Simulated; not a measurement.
# Run report: EuN, single-point calculation (part 1 of 2)

System: EuN (R-3m, 2 atoms in the cell).
Method: DFT LDA+U, scalar-relativistic, plane waves, PAW, Ueff = 8 eV on Eu atom 1 f, spin-polarised.

The structure was built on a prototype by a generator; it need not be a known phase. It belongs to a series of runs on one base structure; here: random orbitals: random, high filling. Figures and captions count atoms from 1; the log counts them from 0 in places.

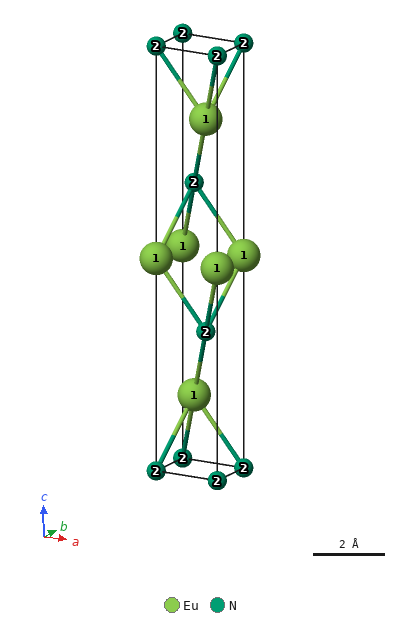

**Figure 1.** The structure (ball-and-stick view of the cell 3 times as large as that of the calculation, set on its symmetry axes, seen slightly off an axis; atoms are numbered from 1 in the order of the input). An atom can appear more than once, as a periodic image.

Key numbers:

```json
{"quantity": "outcome", "value": "converged"}
{"quantity": "space group (tolerance 0.01 Å)", "value": "R-3m (166)"}
{"quantity": "electrons treated", "value": "22"}
{"quantity": "free energy", "value": "−8935.2821 eV"}
{"quantity": "Fermi energy", "value": "19.470 eV"}
{"quantity": "gap on the k-point mesh", "value": "none (metallic)"}
{"quantity": "net moment of the cell", "value": "6.82 μB"}
{"quantity": "integrated absolute moment", "value": "7.32 μB"}
{"quantity": "pressure", "value": "54.30 GPa"}
{"quantity": "largest force (length of the vector)", "value": "under 0.001 eV/Å"}
{"quantity": "hardware", "value": "2 threads of Arm Neoverse V2, 24 GiB of memory available, shared host"}
{"quantity": "wall time", "value": "33 s (CPU time 62 s)"}
{"quantity": "peak memory", "value": "0.49 GiB"}
```

Notes:

The program warns: the typed occupations were not kept; the occupation matrices lower the symmetry. DFT+U on an f shell has many self-consistent states, and spin–orbit coupling is left out here.

The input:
```yaml
crystal:
  lattice:
    - [1.28143613, 0.73983749, 4.08858641]
    - [-1.28143613, 0.73983749, 4.08858641]
    - [0.0, -1.47967499, 4.08858641]
  atoms:
    - { symbol: Eu, position: [0.5, 0.5, 0.5], spin: 6.0 }
    - { symbol: "N", position: [0.0, 0.0, 0.0] }
basis:
  ecutwfc: 420
  ecutrho_ratio: 4
kpoints:
  mp_grid: { grid: [8, 8, 8] }
hamiltonian:
  xc: lda
  hubbard:
    sites:
      - { site: 0, l: f, u_eff: 8.0, starting_ns: [{ spin: up, occupation_matrix: s0up }, { spin: down, occupation_matrix: s0down }] }
    occupation_matrices:
      s0up:
        matrix:
          - [0.43541, 0.23522, 0.09266, -0.29937, 0.05702, -0.1283, -0.22096]
          - [0.23522, 0.8665, -0.04077, 0.13172, -0.02509, 0.05645, 0.09722]
          - [0.09266, -0.04077, 0.95394, 0.05189, -0.00988, 0.02224, 0.0383]
          - [-0.29937, 0.13172, 0.05189, 0.80235, 0.03193, -0.07185, -0.12374]
          - [0.05702, -0.02509, -0.00988, 0.03193, 0.96392, 0.01369, 0.02357]
          - [-0.1283, 0.05645, 0.02224, -0.07185, 0.01369, 0.93921, -0.05303]
          - [-0.22096, 0.09722, 0.0383, -0.12374, 0.02357, -0.05303, 0.87867]
      s0down:
        matrix:
          - [0.02, 0.0, 0.0, 0.0, 0.0, 0.0, 0.0]
          - [0.0, 0.02, 0.0, 0.0, 0.0, 0.0, 0.0]
          - [0.0, 0.0, 0.02, 0.0, 0.0, 0.0, 0.0]
          - [0.0, 0.0, 0.0, 0.02, 0.0, 0.0, 0.0]
          - [0.0, 0.0, 0.0, 0.0, 0.02, 0.0, 0.0]
          - [0.0, 0.0, 0.0, 0.0, 0.0, 0.02, 0.0]
          - [0.0, 0.0, 0.0, 0.0, 0.0, 0.0, 0.02]
    ns_hold: { iters: 12 }
scf:
  occupations: { method: gaussian, width: 0.05 }
  lower_state_search: "off"
  max_iter: 150
output:
  forces: true
  stress: true
  eigenvalues: true
  populations: true
  hubbard: { sites: [{ site: 0, l: f }] }
magnetization:
  spin_polarized: true
```

Launched with:
```bash
dft run input.yaml --threads 2 --pin off --max-ram 3072MiB --backend cpu --events-out ev --progress --plain --runs-dir out
```

Output:
```
Warning: crystal.symmetry: narrowed to the stabiliser of the occupation matrices — unitary ops 12 → 2; lowered by the specified shell (site 0, l: f); largest admitted image defect 4.4e-16, smallest excluded 4.0e-1 — at a splitting's scale: the group the occupation matrices' own texture admits
basis.fft_grid_basis auto: the FFT boxes are laid along the combinations [[1, 0, -1], [0, 1, -1], [0, 0, 1]] of the cell's own vectors, 2.563, 2.563 and 4.348 Å long. The dense box has 18×18×30 points. Along the cell's own vectors, as sized, it would have 30×30×30, 2.78 times as many. Of the 12 symmetry operations that the crystal satisfies within crystal.symmetry.tolerance (time reversal apart; of a slab, those that keep its plane) the dense box along the cell's own vectors carries 12, and the one as laid loses 8 of those. basis.fft_grid_basis: typed keeps the cell's own vectors: state it where this run's energies or levels are differenced outside the engine with another run's, or held beside a run that keeps those vectors.
Eu: projections on atomic orbitals take those of the free atom [Kr 4d10] 4f7 5s2 5p6 5d0 6s2, of charge +0.00 (hamiltonian.pseudopotentials.projection_atoms); the dataset's partial waves leave at most 1.0e-3 of an orbital's norm unspanned inside its sphere
N: projections on atomic orbitals take those of the free atom [He] 2s2 2p3, of charge +0.00 (hamiltonian.pseudopotentials.projection_atoms); the dataset's partial waves leave at most 9.3e-9 of an orbital's norm unspanned inside its sphere
Engine: dft, aarch64-unknown-linux-gnu
Pseudopotentials: kind: paw
Pseudopotential: Eu, paw, valence charge 17, recommended cutoff 420 eV (normal), Eu.paw
Pseudopotential: N, paw, valence charge 5, recommended cutoff 420 eV (normal), N.paw
Functional definition: SPW92
  exchange = slater_x
  correlation = pw_c
Crystal: 2 atoms, lattice volume = 23.257 Å³
Basis set: ecut = 420 eV, 481 PW (Γ), FFT grids on a1−a3, a2−a3, a3
Bands: 18, of which v1, the nominal top of the filled ones, is band 11 counted from 1 (10 counted from 0)
Symmetry: 2 space group operations
k-points: 260 of 512
Non-local potential: Eu, projectors of the file, l = 0: 3, l = 1: 2, l = 2: 2, l = 3: 3
Non-local potential: N, projectors of the file, l = 0: 2, l = 1: 2, l = 2: 1
PAW form: soft (Blöchl's): semilocal exchange-correlation on the pseudo side does not see the compensation charge
PAW frozen core: Eu, regenerated for the run's functional, and the local potential with it (the file was generated under x = pbe(κ = 0.804, μ = 0.2195149727645171), c = pbe(β = 0.06672455060314922))
PAW frozen core: N, regenerated for the run's functional, and the local potential with it (the file was generated under x = pbe(κ = 0.804, μ = 0.2195149727645171), c = pbe(β = 0.06672455060314922))
PAW one-centre angular grid: Eu, 590 points (default); XC on 64 Gauss nodes
PAW one-centre angular grid: N, 110 points (default); XC on 64 Gauss nodes
Initial density: superposition of atomic densities (chi_scale 0.1, normalization cell)
Starting moments: Σ|m| = 6 μB on 1 of 2 sites
Initial wavefunctions: pseudopotential atomic-orbital guess
Functional: x = slater, c = lda
```
